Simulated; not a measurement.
## ZnSe (charge +10): single-point calculation

- system: ZnSe (2 atoms in the cell, total charge +10)
- method: DFT, PBE, plane waves, PAW, no spin polarisation

The structure was made by a generator, so it may or may not be a known phase. Some settings of this run were made unusual or wrong on purpose. Figures and captions count atoms from 1; the log counts them from 0 in places.

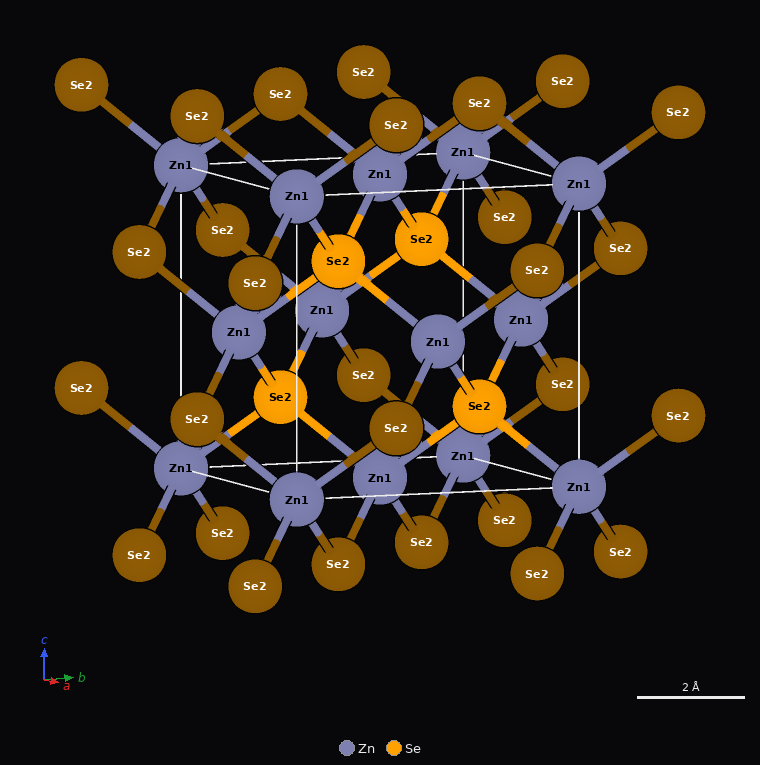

Fig. 1: The structure (ball-and-stick view of the cell 4 times as large as that of the calculation, set on its symmetry axes, seen slightly off an axis; neighbours outside the cell are drawn fainter; atoms are numbered from 1 in the order of the input). An atom can appear more than once, as a periodic image. Near neighbours in the periodic cell (some may lie outside the picture): Zn has 4 Se at 2.48 Å; Se has 4 Zn at 2.48 Å.

## Input file
```yaml
crystal:
  lattice:
    - [0.0, 2.8661434335, 2.8661434335]
    - [2.8661434335, 0.0, 2.8661434335]
    - [2.8661434335, 2.8661434335, 0.0]
  atoms:
    - { symbol: Zn, position: [0.0, 0.0, 0.0] }
    - { symbol: Se, position: [0.75, 0.75, 0.75] }
basis:
  ecutwfc: 420
kpoints:
  mp_grid: { grid: [8, 8, 8] }
hamiltonian:
  xc: pbe
scf:
  occupations: { method: gaussian, width: 0.02 }
  max_iter: 50
output:
  forces: true
  eigenvalues: true
  stress: true
total_charge: 10
```

Hardware: 1 thread of Arm Neoverse V1, 24 GiB of memory available, shared host.

Command:
```bash
dft run input.yaml --threads 1 --pin off --max-ram 2560MiB --backend cpu --events-out ev --progress --plain --runs-dir out
```

## What the program printed
```
Engine: dft, aarch64-unknown-linux-gnu
Pseudopotentials: kind: paw
Pseudopotential: Zn, paw, valence charge 12, recommended cutoff 420 eV (normal), Zn.paw
Pseudopotential: Se, paw, valence charge 16, recommended cutoff 420 eV (normal), Se.paw
Functional definition: PBE
  parameter kappa = 0.804
  parameter beta = 0.06672455060314922
  exchange = pbe_x(kappa = kappa, mu = beta*pi^2/3)
  correlation = pbe_c(beta = beta)
Crystal: 2 atoms, lattice volume = 47.089 Å³
Basis set: ecut = 420 eV, 941 PW (Γ), exchange–correlation on 60×60×60 points (8 copies of the dense FFT grid, shifted against one another)
Bands: 13, of which v1, the nominal top of the filled ones, is band 9 counted from 1 (8 counted from 0)
Symmetry: 24 space group operations
Space group: F-43m (ITA 216), of the structure as read, at distance tolerance 3.6e-5 Å
k-points: 29 of 512 (time reversal used)
Non-local potential: Zn, projectors of the file, l = 0: 2, l = 1: 2, l = 2: 3, l = 3: 1
Non-local potential: Se, projectors of the file, l = 0: 2, l = 1: 2, l = 2: 3, l = 3: 1
PAW form: soft (Blöchl's): semilocal exchange-correlation on the pseudo side does not see the compensation charge
PAW one-centre angular grid: Zn, 590 points (default); XC on 64 Gauss nodes
PAW one-centre angular grid: Se, 590 points (default); XC on 64 Gauss nodes
Initial density: superposition of atomic densities (neutral atoms scaled as one to the charged cell's electrons: chi_scale 0, normalization atom), corrected by the library's trained network
Initial wavefunctions: pseudopotential atomic-orbital guess
Functional: x = pbe(κ = 0.804, μ = 0.2195149727645171), c = pbe(β = 0.06672455060314922)
SCF iter   1: F=—  HF=-8861.976504 eV  |F-HF|=—  |Δ(HF+E_count)|=         —  Δρ=8.32e-1  dr2=1.58e2  ethr=1.77e-3  ⟨swp⟩=8.3  Hψ=3251  notcnv=0
preconditioner: auto → LDOS  [metal: Δε(μ)=0.000 eV  Ē_g=34.450 eV  σ=0.020 eV  W_gap=0.00  n_scr=14 (ndim 8)  ℏωp=15.3 eV  f_vac=0.132  D(μ)=117.12/eV (n_scr^D=7390)  β→1.0]
SCF iter   2: F=—  HF=-8764.851694 eV  |F-HF|=—  |Δ(HF+E_count)|=    9.71e1  Δρ=9.61e-2  dr2=1.22e0  ethr=1.77e-3  ⟨swp⟩=7.0  Hψ=1830  notcnv=0
SCF iter   3: F=—  HF=-8767.331426 eV  |F-HF|=—  |Δ(HF+E_count)|=    2.48e0  Δρ=4.96e-2  dr2=4.18e-1  ethr=1.77e-3  ⟨swp⟩=5.0  Hψ=808  notcnv=0
SCF iter   4: F=—  HF=-8766.824013 eV  |F-HF|=—  |Δ(HF+E_count)|=   5.07e-1  Δρ=2.36e-2  dr2=1.16e-1  ethr=1.77e-3  ⟨swp⟩=3.3  Hψ=749  notcnv=0
SCF iter   5: F=—  HF=-8767.212832 eV  |F-HF|=—  |Δ(HF+E_count)|=   3.89e-1  Δρ=4.42e-2  dr2=1.40e-1  ethr=6.44e-4  ⟨swp⟩=4.9  Hψ=691  notcnv=0  recentre
SCF iter   6: F=—  HF=-8767.055590 eV  |F-HF|=—  |Δ(HF+E_count)|=   1.57e-1  Δρ=3.12e-2  dr2=7.42e-2  ethr=6.44e-4  ⟨swp⟩=2.0  Hψ=465  notcnv=0
SCF iter   7: F=—  HF=-8767.185671 eV  |F-HF|=—  |Δ(HF+E_count)|=   1.30e-1  Δρ=3.05e-2  dr2=6.90e-2  ethr=4.12e-4  ⟨swp⟩=2.0  Hψ=464  notcnv=0
SCF iter   8: F=—  HF=-8767.093864 eV  |F-HF|=—  |Δ(HF+E_count)|=   9.18e-2  Δρ=2.29e-2  dr2=3.75e-2  ethr=3.83e-4  ⟨swp⟩=2.0  Hψ=592  notcnv=0
SCF iter   9: F=—  HF=-8767.039694 eV  |F-HF|=—  |Δ(HF+E_count)|=   5.42e-2  Δρ=1.04e-2  dr2=7.73e-3  ethr=2.08e-4  ⟨swp⟩=2.0  Hψ=507  notcnv=0
SCF iter  10: F=—  HF=-8767.042401 eV  |F-HF|=—  |Δ(HF+E_count)|=   2.71e-3  Δρ=1.57e-2  dr2=1.78e-2  ethr=4.30e-5  ⟨swp⟩=2.3  Hψ=500  notcnv=0  defer=1  recentre
SCF iter  11: F=—  HF=-8767.038267 eV  |F-HF|=—  |Δ(HF+E_count)|=   4.13e-3  Δρ=8.51e-3  dr2=5.23e-3  ethr=4.30e-5  ⟨swp⟩=1.1  Hψ=388  notcnv=0
SCF iter  12: F=—  HF=-8767.036609 eV  |F-HF|=—  |Δ(HF+E_count)|=   1.66e-3  Δρ=8.82e-4  dr2=6.03e-5  ethr=2.90e-5  ⟨swp⟩=1.3  Hψ=386  notcnv=0
SCF iter  13: F=—  HF=-8767.036607 eV  |F-HF|=—  |Δ(HF+E_count)|=   2.52e-6  Δρ=5.93e-4  dr2=2.58e-5  ethr=3.35e-7  ⟨swp⟩=1.0  Hψ=377  notcnv=0
SCF iter  14: F=—  HF=-8767.036607 eV  |F-HF|=—  |Δ(HF+E_count)|=   3.64e-7  Δρ=9.24e-5  dr2=6.32e-7  ethr=1.43e-7  ⟨swp⟩=1.0  Hψ=377  notcnv=0
SCF iter  15: F=-8767.036562 eV  HF=-8767.036562 eV  |F-HF|=6.98e-9  |Δ(HF+E_count)|=   4.49e-5  Δρ=6.77e-6  dr2=4.37e-9  ethr=5.56e-10  ⟨swp⟩=5.1  Hψ=2389  notcnv=0
SCF 1 converged in 15 iterations: F = -8767.036562 eV  dr2 = 4.37e-9
  greatest PAW one-centre occupation: 1.000 electrons in one spin orbital (limit 2), on the Se atom at site 1 (counted from 0), in its partial waves of l = 2
```

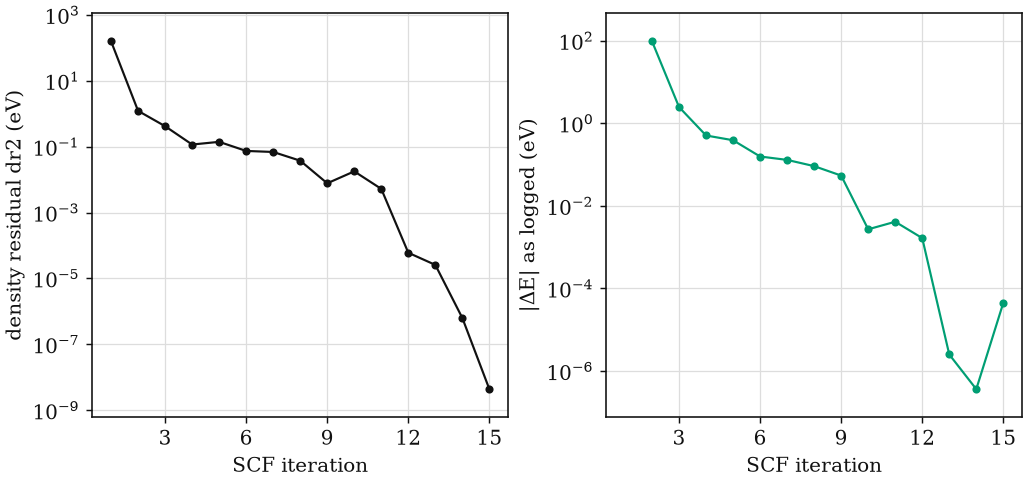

Fig. 2: Convergence of the self-consistent field: density residual dr2 and size of the energy change against the SCF iteration. The residual comes down, with one marked jump up, by a factor of about 2.5, at step 10.

```
SCF converged after 15 iterations
Free energy (F): -8767.036562 eV
Harris-Foulkes:  -8767.036562 eV  (|F-HF|=6.98e-9)
Internal energy: -8767.002249 eV  (E = F + TS)
E sigma→0 (E₀):  -8767.019406 eV
Entropy (-TS):   -0.034313 eV (-17.156 meV/atom)
Fermi energy:    -18.048664 eV
--- Per-component energies (eV) ---
  E_band       = -759.912039
  E_kinetic    = 102.251426
  E_local      = -3912.148083  (includes V_loc(G=0)·N_el)
  E_nonlocal   = -51.677648
  E_hartree    = 1625.278171
  E_xc         = -137.098918
  E_vxc        = -19.853381  (∫ρ·V_xc dr)
  E_paw        = -3703.368317  (= ΣΔE_a)
  E_vpaw       = -129.037926  (= ΣTr[D̂ρ^β])
  E_aug_tail   = -0.000930  (compensation charges beyond the density's cutoff)
  E_ewald      = -2690.237950
  E_smearing   = -0.034313  (= −TS)
  E_closure    = -0.000000  (closes the sum)
  E_deformation_potential = 120.553516  (in the stress; not in F)
  Σ components = -8767.036562   (vs F -8767.036562, Δ=0.00e0)
--- Forces (eV/Å), atoms counted from 1 ---
  atom   1  Zn    -0.00000000     0.00000000    -0.00000000
  atom   2  Se     0.00000000    -0.00000000    -0.00000000
  max |Σ_I F_I| component: 2.34e-17 eV/Å
--- Stress (GPa, compression-positive) ---
      -65.420007       0.000000      -0.000000
        0.000000     -65.420007       0.000000
       -0.000000       0.000000     -65.420007
  P = ⅓ Tr σ = -65.4200 GPa (-654.200 kbar)
--- Band table (eV; the first three rows and the last of 29) ---
  k-point 0: bands = ["-61.5355", "-61.5355", "-61.5355", "-61.5164", "-61.5164", "-18.0691", "-18.0691", "-18.0691", "-18.0566", "-18.0566", "-15.5430", "-1.1940", "-1.1940"]
  k-point 1: bands = ["-61.5355", "-61.5355", "-61.5355", "-61.5164", "-61.5164", "-18.0788", "-18.0680", "-18.0680", "-18.0550", "-18.0550", "-15.5028", "-1.4837", "-1.2208"]
  k-point 2: bands = ["-61.5355", "-61.5355", "-61.5355", "-61.5164", "-61.5164", "-18.1049", "-18.0663", "-18.0663", "-18.0549", "-18.0549", "-15.4052", "-2.0855", "-1.2848"]
  k-point 28: bands = ["-61.5355", "-61.5355", "-61.5355", "-61.5164", "-61.5164", "-18.1615", "-18.0614", "-18.0606", "-18.0551", "-18.0548", "-15.1734", "-2.9106", "-1.6867"]
```

## Outcome

```json
{"quantity": "outcome", "value": "converged"}
{"quantity": "space group (tolerance 0.01 Å)", "value": "F-43m (216)"}
{"quantity": "electrons treated", "value": "18"}
{"quantity": "free energy", "value": "−8767.0366 eV"}
{"quantity": "Fermi energy", "value": "−18.049 eV"}
{"quantity": "gap on the k-point mesh", "value": "none (metallic)"}
{"quantity": "pressure", "value": "−65.42 GPa"}
{"quantity": "largest force (length of the vector)", "value": "under 0.001 eV/Å"}
{"quantity": "wall time", "value": "3.9 s"}
{"quantity": "peak memory", "value": "0.32 GiB"}
```

## What went wrong

This input holds a deliberate fault: a charge that the system can't hold (`total_charge`). So large a charge makes the cell unphysical, and its energy depends on the uniform background. The program still converged; that alone doesn't make its numbers results for the intended system. The cell is charged and computed with a neutralising background, so its energy and pressure depend on the cell and aren't those of a real crystal.
